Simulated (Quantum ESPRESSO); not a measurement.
# WS2: projected density-of-states run (part 1 of 3)

The run: projected density-of-states run of WS2 (3 atoms in the cell). Method and program: Kohn-Sham DFT of a periodic cell, PBE, DFT+U, GBRV 1.5 PBE, no spin polarisation (Quantum ESPRESSO 7.5).

The structure was built on a prototype by a generator; it need not be a known phase.

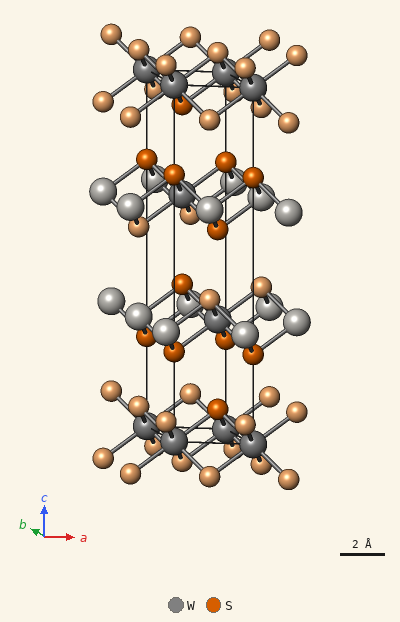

The input geometry (ball-and-stick view of the cell 3 times as large as that of the calculation, set on its symmetry axes, seen slightly off an axis; neighbours outside the cell are drawn fainter). Near neighbours in the crystal (not all of them lie inside the picture): W has 6 S at 2.53 Å; S has 3 W at 2.53 Å.

Input file:
```
&CONTROL
  calculation = 'scf'
  prefix = 'pwscf'
  outdir = './tmp'
  pseudo_dir = './pseudo'
  tprnfor = .true.
  disk_io = 'low'
/
&SYSTEM
  ibrav = 0
  nat = 3
  ntyp = 2
  ecutwfc = 45
  ecutrho = 360
  nbnd = 23
  occupations = 'smearing'
  smearing = 'gaussian'
  degauss = 0.00367493
  nosym = .true.
  starting_ns_eigenvalue(1,1,1) = 0
  starting_ns_eigenvalue(2,1,1) = 0
  starting_ns_eigenvalue(3,1,1) = 0
  starting_ns_eigenvalue(4,1,1) = 0
  starting_ns_eigenvalue(5,1,1) = 1
/
&ELECTRONS
  conv_thr = 1.2d-07
  electron_maxstep = 120
  mixing_beta = 0.3
  mixing_ndim = 12
  mixing_fixed_ns = 12
/
ATOMIC_SPECIES
W    183.8400 w_pbe_v1.2.uspp.F.UPF
S     32.0600 s_pbe_v1.4.uspp.F.UPF
CELL_PARAMETERS angstrom
   1.8439358300    1.0645968500    5.5749124800
  -1.8439358300    1.0645968500    5.5749124800
   0.0000000000   -2.1291937000    5.5749124800
ATOMIC_POSITIONS crystal
W      0.0000000000    0.0000000000    0.0000000000
S      0.2520000000    0.2520000000    0.2520000000
S      0.7480000000    0.7480000000    0.7480000000
K_POINTS automatic
5 5 5 0 0 0
HUBBARD {ortho-atomic}
U W-5d 3.0
```

File nscf.in:
```
&CONTROL
  calculation = 'nscf'
  prefix = 'pwscf'
  outdir = './tmp'
  pseudo_dir = './pseudo'
  disk_io = 'low'
/
&SYSTEM
  ibrav = 0
  nat = 3
  ntyp = 2
  ecutwfc = 45
  ecutrho = 360
  nbnd = 23
  occupations = 'tetrahedra_opt'
  nosym = .true.
  starting_ns_eigenvalue(1,1,1) = 0
  starting_ns_eigenvalue(2,1,1) = 0
  starting_ns_eigenvalue(3,1,1) = 0
  starting_ns_eigenvalue(4,1,1) = 0
  starting_ns_eigenvalue(5,1,1) = 1
/
&ELECTRONS
  conv_thr = 1d-08
  electron_maxstep = 120
  mixing_beta = 0.3
  mixing_ndim = 12
  mixing_fixed_ns = 12
/
ATOMIC_SPECIES
W    183.8400 w_pbe_v1.2.uspp.F.UPF
S     32.0600 s_pbe_v1.4.uspp.F.UPF
CELL_PARAMETERS angstrom
   1.8439358300    1.0645968500    5.5749124800
  -1.8439358300    1.0645968500    5.5749124800
   0.0000000000   -2.1291937000    5.5749124800
ATOMIC_POSITIONS crystal
W      0.0000000000    0.0000000000    0.0000000000
S      0.2520000000    0.2520000000    0.2520000000
S      0.7480000000    0.7480000000    0.7480000000
K_POINTS automatic
8 8 8 0 0 0
HUBBARD {ortho-atomic}
U W-5d 3.0
```

File projwfc.in:
```
&PROJWFC
  prefix = 'pwscf'
  outdir = './tmp'
  filpdos = 'p'
  Emin = -6
  Emax = 19
  DeltaE = 0.05
/
```

Machine: 1 thread of Arm Neoverse V1, 24 GiB of memory available, shared host.

Run as:
```bash
OMP_NUM_THREADS=1 pw.x -in pw.in > pw.out
OMP_NUM_THREADS=1 pw.x -in nscf.in > nscf.out
OMP_NUM_THREADS=1 projwfc.x -in projwfc.in > projwfc.out
```

The program's output:
```
This program is part of the open-source Quantum ESPRESSO suite
     for quantum simulation of materials; please cite
         "P. Giannozzi et al., J. Phys.:Condens. Matter 21 395502 (2009);
         "P. Giannozzi et al., J. Phys.:Condens. Matter 29 465901 (2017);
         "P. Giannozzi et al., J. Chem. Phys. 152 154105 (2020);
          URL
     in publications or presentations arising from this work. More details at

     G-vector sticks info
     --------------------
     sticks:   dense  smooth     PW     G-vecs:    dense   smooth      PW
     Sum        2141    1059    337                50991    18009    3217

     Using Slab Decomposition

     bravais-lattice index     =            0
     lattice parameter (alat)  =      11.2773  a.u.
     unit-cell volume          =     443.1154 (a.u.)^3
     number of atoms/cell      =            3
     number of atomic types    =            2
     number of electrons       =        26.00
     number of Kohn-Sham states=           23
     kinetic-energy cutoff     =      45.0000  Ry
     charge density cutoff     =     360.0000  Ry
     scf convergence threshold =      1.2E-07
     mixing beta               =       0.3000
     number of iterations used =           12  plain     mixing
     Exchange-correlation=  SLA  PW   PBX  PBC
                           (   1   4   3   4   0   0   0)
     Hubbard projectors: ortho-atomic
     Hubbard parameters of DFT+U (Dudarev formulation) in eV:
     U(W-5d) =  3.0000

     Internal variables: lda_plus_u =T, lda_plus_u_kind = 0

     Internal variables: orbital_resolved =F, hub_pot_fix =F, apply_U = F

     celldm(1)=  11.277267  celldm(2)=   0.000000  celldm(3)=   0.000000
     celldm(4)=   0.000000  celldm(5)=   0.000000  celldm(6)=   0.000000

     crystal axes: (cart. coord. in units of alat)
               a(1) = (   0.308987   0.178394   0.934185 )
               a(2) = (  -0.308987   0.178394   0.934185 )
               a(3) = (   0.000000  -0.356788   0.934185 )

     reciprocal axes: (cart. coord. in units 2 pi/alat)
               b(1) = (  1.618189  0.934262  0.356817 )
               b(2) = ( -1.618189  0.934262  0.356817 )
               b(3) = (  0.000000 -1.868523  0.356817 )

     PseudoPot. # 1 for W  read from file:
     w_pbe_v1.2.uspp.F.UPF
     Pseudo is Ultrasoft + core correction, Zval = 14.0
     Generated by new atomic code, or converted to UPF format
     Using radial grid of  923 points,  8 beta functions with:
                l(1) =   0
                l(2) =   0
                l(3) =   0
                l(4) =   1
                l(5) =   1
                l(6) =   2
                l(7) =   2
                l(8) =   3
     Q(r) pseudized with  6 coefficients,  rinner =    1.350   1.350   1.350
                                                       1.350   1.350   1.350
                                                       1.350

     PseudoPot. # 2 for S  read from file:
     s_pbe_v1.4.uspp.F.UPF
     Pseudo is Ultrasoft + core correction, Zval =  6.0
     Generated by new atomic code, or converted to UPF format
     Using radial grid of  907 points,  6 beta functions with:
                l(1) =   0
                l(2) =   0
                l(3) =   1
                l(4) =   1
                l(5) =   2
                l(6) =   2
     Q(r) pseudized with  8 coefficients,  rinner =    1.300   1.300   1.300
                                                       1.300   1.300

     atomic species   valence    mass     pseudopotential
     W                14.00   183.84000     W ( 1.00)
     S                 6.00    32.06000     S ( 1.00)

     No symmetry found

   Cartesian axes

     site n.     atom                  positions (alat units)
         1        W      tau(   1) = (   0.0000000   0.0000000   0.0000000  )
         2        S      tau(   2) = (   0.0000000   0.0000000   0.7062442  )
         3        S      tau(   3) = (  -0.0000000  -0.0000000   2.0963120  )

     number of k points=    63  Gaussian smearing, width (Ry)=  0.0037
                       cart. coord. in units 2pi/alat
        k(    1) = (   0.0000000   0.0000000   0.0000000), wk =   0.0160000
        k(    2) = (   0.0000000  -0.3737047   0.0713634), wk =   0.0320000
        k(    3) = (   0.0000000  -0.7474094   0.1427268), wk =   0.0320000
        k(    4) = (  -0.3236378   0.1868523   0.0713634), wk =   0.0320000
        k(    5) = (  -0.3236378  -0.1868523   0.1427268), wk =   0.0320000
        k(    6) = (  -0.3236378  -0.5605570   0.2140903), wk =   0.0320000
        k(    7) = (  -0.3236378   0.9342617  -0.0713634), wk =   0.0320000
        k(    8) = (  -0.3236378   0.5605570   0.0000000), wk =   0.0320000
        k(    9) = (  -0.6472755   0.3737047   0.1427268), wk =   0.0320000
        k(   10) = (  -0.6472755   0.0000000   0.2140903), wk =   0.0320000
        k(   11) = (  -0.6472755  -0.3737047   0.2854537), wk =   0.0320000
        k(   12) = (  -0.6472755   1.1211141  -0.0000000), wk =   0.0320000
        k(   13) = (  -0.6472755   0.7474094   0.0713634), wk =   0.0320000
        k(   14) = (   0.3236378   0.1868523   0.0713634), wk =   0.0320000
        k(   15) = (   0.3236378  -0.1868523   0.1427268), wk =   0.0320000
        k(   16) = (   0.3236378  -0.5605570   0.2140903), wk =   0.0320000
        k(   17) = (   0.3236378   0.9342617  -0.0713634), wk =   0.0320000
        k(   18) = (   0.3236378   0.5605570   0.0000000), wk =   0.0320000
        k(   19) = (  -0.0000000   0.3737047   0.1427268), wk =   0.0320000
        k(   20) = (  -0.0000000   0.0000000   0.2140903), wk =   0.0320000
        k(   21) = (  -0.0000000  -0.3737047   0.2854537), wk =   0.0320000
        k(   22) = (  -0.0000000   1.1211141  -0.0000000), wk =   0.0320000
        k(   23) = (  -0.0000000   0.7474094   0.0713634), wk =   0.0320000
        k(   24) = (  -0.3236378   0.5605570   0.2140903), wk =   0.0320000
        k(   25) = (  -0.3236378   0.1868523   0.2854537), wk =   0.0320000
        k(   26) = (  -0.3236378  -0.1868523   0.3568171), wk =   0.0320000
        k(   27) = (  -0.3236378   1.3079664   0.0713634), wk =   0.0320000
        k(   28) = (  -0.3236378   0.9342617   0.1427268), wk =   0.0320000
        k(   29) = (   0.9709133  -0.1868523  -0.0713634), wk =   0.0320000
        k(   30) = (   0.9709133  -0.5605570   0.0000000), wk =   0.0320000
        k(   31) = (   0.9709133  -0.9342617   0.0713634), wk =   0.0320000
        k(   32) = (   0.9709133   0.5605570  -0.2140903), wk =   0.0320000
        k(   33) = (   0.9709133   0.1868523  -0.1427268), wk =   0.0320000
        k(   34) = (   0.6472755   0.0000000   0.0000000), wk =   0.0320000
        k(   35) = (   0.6472755  -0.3737047   0.0713634), wk =   0.0320000
        k(   36) = (   0.6472755  -0.7474094   0.1427268), wk =   0.0320000
        k(   37) = (   0.6472755   0.7474094  -0.1427268), wk =   0.0320000
        k(   38) = (   0.6472755   0.3737047  -0.0713634), wk =   0.0320000
        k(   39) = (   0.6472755   0.3737047   0.1427268), wk =   0.0320000
        k(   40) = (   0.6472755   0.0000000   0.2140903), wk =   0.0320000
        k(   41) = (   0.6472755  -0.3737047   0.2854537), wk =   0.0320000
        k(   42) = (   0.6472755   1.1211141  -0.0000000), wk =   0.0320000
        k(   43) = (   0.6472755   0.7474094   0.0713634), wk =   0.0320000
        k(   44) = (   0.3236378   0.5605570   0.2140903), wk =   0.0320000
        k(   45) = (   0.3236378   0.1868523   0.2854537), wk =   0.0320000
        k(   46) = (   0.3236378  -0.1868523   0.3568171), wk =   0.0320000
        k(   47) = (   0.3236378   1.3079664   0.0713634), wk =   0.0320000
        k(   48) = (   0.3236378   0.9342617   0.1427268), wk =   0.0320000
        k(   49) = (  -0.0000000   0.7474094   0.2854537), wk =   0.0320000
        k(   50) = (  -0.0000000   0.3737047   0.3568171), wk =   0.0320000
        k(   51) = (  -0.0000000   0.0000000   0.4281805), wk =   0.0320000
        k(   52) = (  -0.0000000   1.4948187   0.1427268), wk =   0.0320000
        k(   53) = (  -0.0000000   1.1211141   0.2140903), wk =   0.0320000
        k(   54) = (   1.2945510  -0.0000000   0.0000000), wk =   0.0320000
        k(   55) = (   1.2945510  -0.3737047   0.0713634), wk =   0.0320000
        k(   56) = (   1.2945510  -0.7474094   0.1427268), wk =   0.0320000
        k(   57) = (   1.2945510   0.7474094  -0.1427268), wk =   0.0320000
        k(   58) = (   1.2945510   0.3737047  -0.0713634), wk =   0.0320000
        k(   59) = (   0.9709133   0.1868523   0.0713634), wk =   0.0320000
        k(   60) = (   0.9709133  -0.1868523   0.1427268), wk =   0.0320000
        k(   61) = (   0.9709133  -0.5605570   0.2140903), wk =   0.0320000
        k(   62) = (   0.9709133   0.9342617  -0.0713634), wk =   0.0320000
        k(   63) = (   0.9709133   0.5605570   0.0000000), wk =   0.0320000

     Dense  grid:    50991 G-vectors     FFT dimensions: (  72,  72,  72)

     Smooth grid:    18009 G-vectors     FFT dimensions: (  50,  50,  50)

     Initial potential from superposition of free atoms

     starting charge      25.8996, renormalised to      26.0000

     negative rho (up, down):  6.418E-02 0.000E+00
     Number of Hubbard iterations with fixed ns = 12

     STARTING HUBBARD OCCUPATIONS:

     =================== HUBBARD OCCUPATIONS ===================
     ------------------------ ATOM    1 ------------------------
     Tr[ns(  1)] =   3.90000
     eigenvalues:
       0.390  0.390  0.390  0.390  0.390
     eigenvectors (columns):
       1.000  0.000  0.000  0.000  0.000
       0.000  1.000  0.000  0.000  0.000
       0.000  0.000  1.000  0.000  0.000
       0.000  0.000  0.000  1.000  0.000
       0.000  0.000  0.000  0.000  1.000
     occupation matrix ns (before diag.):
       0.390  0.000  0.000  0.000  0.000
       0.000  0.390  0.000  0.000  0.000
       0.000  0.000  0.390  0.000  0.000
       0.000  0.000  0.000  0.390  0.000
       0.000  0.000  0.000  0.000  0.390

     Number of occupied Hubbard levels =    3.9000

     Atomic wfc used for Hubbard projectors are orthogonalized

     Starting wfcs are   21 randomized atomic wfcs +    2 random wfcs

     Self-consistent Calculation

     iteration #  1     ecut=    45.00 Ry     beta= 0.30
     Davidson diagonalization with overlap
     ethr =  1.00E-02,  avg # of iterations =  5.1

     =================== HUBBARD OCCUPATIONS ===================
     ------------------------ ATOM    1 ------------------------
     Tr[ns(  1)] =   3.92999
     eigenvalues:
       0.333  0.333  0.426  0.426  0.447
     eigenvectors (columns):
      -0.000 -0.000 -0.005  0.000  1.000
      -0.276 -0.132  0.951 -0.047  0.004
      -0.132  0.277 -0.047 -0.951 -0.000
       0.410 -0.859 -0.015 -0.306 -0.000
       0.859  0.410  0.306 -0.015  0.002
     occupation matrix ns (before diag.):
       0.447  0.000  0.000 -0.000  0.000
       0.000  0.417  0.000 -0.000  0.027
       0.000  0.000  0.417  0.027 -0.000
      -0.000 -0.000  0.027  0.342 -0.000
       0.000  0.027 -0.000 -0.000  0.342

     Number of occupied Hubbard levels =    3.9300

     WARNING!!! Modifying starting ns matrices according to input values

     =================== HUBBARD OCCUPATIONS ===================
     ------------------------ ATOM    1 ------------------------
     Tr[ns(  1)] =   2.00000
     eigenvalues:
      -0.000 -0.000  0.000  0.000  1.000
     eigenvectors (columns):
      -0.000  0.000  0.000  0.005  1.000
       0.007  0.315  0.005 -0.949  0.004
      -0.000 -0.008  1.000  0.003 -0.000
      -1.000  0.002  0.000 -0.007 -0.000
       0.001 -0.949 -0.006 -0.315  0.002
     occupation matrix ns (before diag.):
       1.000  0.004 -0.000 -0.000  0.002
       0.004  0.000 -0.000 -0.000  0.000
      -0.000 -0.000  0.000  0.000 -0.000
      -0.000 -0.000  0.000  0.000 -0.000
       0.002  0.000 -0.000 -0.000  0.000

     Number of occupied Hubbard levels =    2.0000

     RESET ns to initial values (iter <= mixing_fixed_ns)

     negative rho (up, down):  6.480E-02 0.000E+00

     total energy              =    -207.25532575 Ry
     estimated scf accuracy    <       0.28118364 Ry
```

Run time: the Quantum ESPRESSO run behind this (3 atoms in its input) took 11 min of wall time on one thread of Arm Neoverse V1. The machine was shared with other jobs.
